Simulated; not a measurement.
# How the conductance of Co/BN/Ni changes with thickness, part 2 of 9

Aim: the conductance of Co/BN/Ni junctions as the barrier thickens. The lower electrode is Co hcp(0001), the upper one Ni fcc(111); the barrier is BN zinc blende(111) (whole bilayers). In the first transport cell, after relaxation, the nearest pair of electrode and barrier is Co–N at 1.95 Å, along the normal, at the lower face and Ni–B at 2.40 Å, at a slant, at the upper one. All share a net of side 2.528 Å, which strains the lower electrode by +1.5 %, the upper one by +1.6 % and the barrier by -1.5 %, against typed lattice constants near PBE's. The first steps treat the bulk electrodes alone.

PBE DFT, plane waves, PAW files (the session's first sound run).

So far: Set-up; Layer spacing of the electrode, 2 atoms, electrode Co hcp(0001).

## (3) Layer spacing of the electrode, 3 atoms, electrode Ni fcc(111)

System of this step: Ni. It takes space group R-3m (No. 166, trigonal). Conventional cell: a = 2.528 Å, b = 2.528 Å, c = 6.030 Å, α = 90.00°, β = 90.00°, γ = 120.00°. Nearest to Ni lie 12 Ni at 2.48 to 2.53 Å.

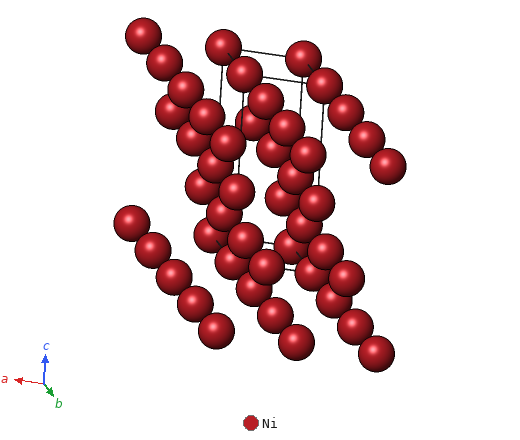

The cell of this step (nickel red). 2×4×1 cells are drawn. Some periodic images of atoms are drawn too.

The electrode is held to the junction's net and relaxed along the normal; its spacing is used for the ideal lead layers.

input.yaml

```yaml
crystal:
  lattice:
    - [2.528, 0.0, 0.0]
    - [-1.264, 2.1893122208, 0.0]
    - [0.0, 0.0, 6.0299749837]
  atoms:
    - { symbol: Ni, position: [0.0, 0.0, 0.0], spin: 0.7 }
    - { symbol: Ni, position: [0.3333333333, 0.6666666667, 0.3333333333], spin: 0.7 }
    - { symbol: Ni, position: [0.6666666667, 0.3333333333, 0.6666666667], spin: 0.7 }
magnetization:
  spin_polarized: true
kpoints:
  mp_grid: { grid: [18, 18, 5] }
scf:
  occupations: { method: fermi_dirac, width: 0.1 }
  max_iter: 150
hamiltonian:
  xc: pbe
relax:
  f_tol: 0.01
  max_steps: 40
  cell: { fix: [a, b, angles] }
```

The run is started by

```sh
dft run input.yaml --threads 4 --pin off --max-ram 12288MiB --backend cpu --events-out ev --progress --plain --runs-dir out
```

Numbers of over 12 decimals in the logs are rounded to 6 here.

Log:

```text
[...]
Crystal: 3 atoms, lattice volume = 33.373 Å³
Basis set: ecut = 420 eV, 639 PW (Γ), exchange–correlation on 36×36×90 points (8 copies of the dense FFT grid, shifted against one another)
Bands: 34, of which v1, the nominal top of the filled ones, is band 27 counted from 1 (26 counted from 0)
Symmetry: 36 space group operations
[...]
k-points: 165 of 1620
[...]
Starting moments: Σ|m| = 2.1 μB on 3 of 3 sites
[...]
SCF iter   1: F=—  HF=-17516.815071 eV  |F-HF|=—  |Δ(HF+E_count)|=         —  Δρ=6.30e-2 (↑1.63e-2 ↓6.30e-2)  dr2=1.25e0  dr2_m=1.78e-1  M=2.190 μB ∫|m|=2.311 μB  β_m=0.30  ethr=2.31e-3  ⟨swp⟩=1.0  Hψ=49855  notcnv=0
[...]
spin=Collinear: Kerker preconditioning applied to the charge; magnetization (m = ρ↑ − ρ↓) channel mixes plain (no charge-response kernel on spin).
SCF iter   2: F=—  HF=-17516.783458 eV  |F-HF|=—  |Δ(HF+E_count)|=   3.16e-2  Δρ=2.58e-2 (↑2.58e-2 ↓1.56e-2)  dr2=4.19e-2  dr2_m=9.46e-2  M=2.157 μB ∫|m|=2.313 μB  β_m=0.31  ethr=2.31e-3  ⟨swp⟩=2.0  Hψ=17349  notcnv=0
[...]
SCF iter  12: F=-17519.225646 eV  HF=-17519.225646 eV  |F-HF|=2.70e-9  |Δ(HF+E_count)|=   1.38e-9  Δρ=3.00e-6 (↑1.45e-6 ↓3.00e-6)  dr2=3.26e-9  dr2_m=2.34e-10  M=1.889 μB ∫|m|=2.161 μB  ethr=4.92e-11  ⟨swp⟩=2.2  Hψ=38845  notcnv=0
SCF 1 converged in 12 iterations: F = -17519.225646 eV  dr2 = 3.26e-9
[...]
relax step   1: F+E_penalty+E_count = -17519.22564562 eV  Δ(F+E_penalty+E_count) = +0.000e0 eV  max|allowed force component| = 2.193e-27 eV/Å  Δτ_max = 0.0000 Å  P = -3.529 GPa  Ω = 33.373 Å³  fix = [a, b, alpha, beta, gamma]  reactions: a -5.687, b -5.687 GPa  (12 SCF iters, dr2 threshold 1.00e-7 eV, accepted)
Crystal: 3 atoms, lattice volume = 33.406 Å³
[...]
SCF iter   6: F=-17519.225758 eV  HF=-17519.225758 eV  |F-HF|=4.15e-9  |Δ(HF+E_count)|=   3.68e-7  Δρ=8.16e-6 (↑2.54e-6 ↓8.16e-6)  dr2=6.52e-9  dr2_m=3.69e-9  M=1.890 μB ∫|m|=2.162 μB  ethr=3.16e-10  ⟨swp⟩=3.0  Hψ=40980  notcnv=0
SCF 2 converged in 6 iterations: F = -17519.225758 eV  dr2 = 6.52e-9
relax step   2: F+E_penalty+E_count = -17519.22575804 eV  Δ(F+E_penalty+E_count) = -1.124e-4 eV  max|allowed force component| = 3.987e-28 eV/Å  Δτ_max = 0.0000 Å  P = -3.712 GPa  Ω = 33.406 Å³  energy of the carried Pulay correction = -1.144e-5 eV  fix = [a, b, alpha, beta, gamma]  reactions: a -5.787, b -5.787 GPa  (6 SCF iters, dr2 threshold 3.00e-7 eV, accepted)
Crystal: 3 atoms, lattice volume = 33.446 Å³
[...]
SCF iter   6: F=-17519.225799 eV  HF=-17519.225799 eV  |F-HF|=6.04e-9  |Δ(HF+E_count)|=   5.64e-7  Δρ=1.02e-5 (↑2.78e-6 ↓1.02e-5)  dr2=8.93e-9  dr2_m=5.86e-9  M=1.891 μB ∫|m|=2.164 μB  ethr=5.09e-10  ⟨swp⟩=3.0  Hψ=41617  notcnv=0
SCF 3 converged in 6 iterations: F = -17519.225799 eV  dr2 = 8.93e-9
relax step   3: F+E_penalty+E_count = -17519.22579911 eV  Δ(F+E_penalty+E_count) = -4.107e-5 eV  max|allowed force component| = 4.766e-26 eV/Å  Δτ_max = 0.0000 Å  P = -3.939 GPa  Ω = 33.446 Å³  energy of the carried Pulay correction = -2.565e-5 eV  fix = [a, b, alpha, beta, gamma]  reactions: a -5.910, b -5.910 GPa  (6 SCF iters, dr2 threshold 3.00e-7 eV, accepted)
[...]
SCF iter   7: F=-17519.225826 eV  HF=-17519.225826 eV  |F-HF|=3.64e-12  |Δ(HF+E_count)|=  3.64e-12  Δρ=5.06e-8 (↑1.53e-8 ↓5.06e-8)  dr2=6.84e-13  dr2_m=1.90e-13  M=1.891 μB ∫|m|=2.164 μB  ethr=1.00e-12  ⟨swp⟩=3.7  Hψ=44781  notcnv=0
SCF 4 converged in 7 iterations: F = -17519.225826 eV  dr2 = 6.84e-13
relax step   4: F+E_penalty+E_count = -17519.22582605 eV  Δ(F+E_penalty+E_count) = -2.694e-5 eV  max|allowed force component| = 8.929e-29 eV/Å  Δτ_max = 0.0000 Å  P = -3.941 GPa  Ω = 33.446 Å³  fix = [a, b, alpha, beta, gamma]  reactions: a -5.911, b -5.911 GPa  stress off target by 7.35e-6 GPa on what of the cell is left free  SCF on the basis re-selected at this cell (its energy is not comparable with the rows above)  (7 SCF iters)
[...]
SCF converged after 7 iterations
Magnetization: 1.8913 μB (27.9456 up, 26.0544 down)
Absolute magnetization: 2.1664 μB (∫|ρ↑−ρ↓|, with the PAW one-centre terms)
[...]
Per-site moments (μB) at R_I (Å): [(0.669945, 1.026118), (0.669945, 1.026118), (0.669945, 1.026118)]
Free energy (F): -17519.225826 eV
[...]
Internal energy: -17519.062446 eV  (E = F + TS)
E sigma→0 (E₀):  -17519.144136 eV
Entropy (-TS):   -0.163380 eV (-54.460 meV/atom)
Fermi energy:    17.626277 eV
[...]
--- Stress (GPa, compression-positive) ---
       -5.910889       0.000000       0.000000
        0.000000      -5.910889      -0.000000
       -0.000000      -0.000000       0.000007
  P = ⅓ Tr σ = -3.9406 GPa (-39.406 kbar)
--- Relaxed structure (3 steps of the walk, 3 accepted, 1 SCFs on fresh bases) ---
[...]
cell:  # Å, volume = 33.4461 Å³
    - [2.528000, 0, 0]
    - [-1.264000, 2.189312, 0]
    - [0, 0, 6.043108]
  atoms:
    - { symbol: Ni, position: [0, 0, 0] }
    - { symbol: Ni, position: [0.333333, 0.666667, 0.333333] }
    - { symbol: Ni, position: [0.666667, 0.333333, 0.666667] }
```

Run time: 13 s. Hardware: 4 threads of Intel Xeon 6975P-C (Granite Rapids), shared host; peak memory 0.69 GiB; 45 s of CPU time.

Step by step:

| step | energy less that of the first step (eV) | largest force component (eV/Å) | pressure (GPa) | volume (Å³) |
| --- | --- | --- | --- | --- |
| 1 | 0.0000 | 0.0000 | -3.53 | 33.37 |
| 2 | -0.0001 | 0.0000 | -3.71 | 33.41 |
| 3 | -0.0002 | 0.0000 | -3.94 | 33.45 |
| 4* | -0.0002 | 0.0000 | -3.94 | 33.45 |

Relaxation steps marked * repeat the geometry before them on a plane-wave basis chosen anew for their cell, so energy and pressure can jump there.

Forces are held to the 36 operations that the run works with; a distortion that breaks them can't arise in this run.

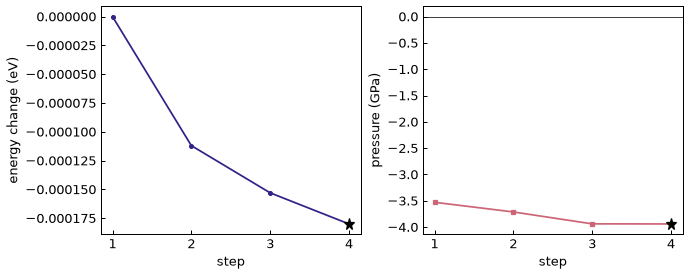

Energy and pressure along the relaxation. Stars mark steps on a basis chosen anew.

| conventional cell, symmetrised | before | after | change |
| --- | --- | --- | --- |
| a (Å) | 2.528 | 2.528 | +0.0 % |
| b (Å) | 2.528 | 2.528 | +0.0 % |
| c (Å) | 6.030 | 6.043 | +0.2 % |
| volume (Å³/atom) | 11.12 | 11.15 | +0.2 % |

Final coordinates:

```
Ni
1.0
     2.52800    0.00000    0.00000
    -1.26400    2.18931    0.00000
     0.00000    0.00000    6.04311
Ni
3
Direct
  0.00000 0.00000 0.00000
  0.33333 0.66667 0.33333
  0.66667 0.33333 0.66667
```

This step gave:

```yaml
free_energy: -17519.2258 eV
fermi_energy: 17.63 eV
magnetization: 1.891 μB
absolute_magnetization: 2.166 μB
pressure: -3.941 GPa
```

(Part 2 of 9 ends here.)

[Logs are printed without paths, hosts, clocks, repeated set-up lines and the standing remarks that a program may print on its own settings, such as how far it seeks lower states.]

[Hosts, paths, dates, database ids (printed as entryN), source tags and the programs' standing remarks are cut or masked in the printed files.]
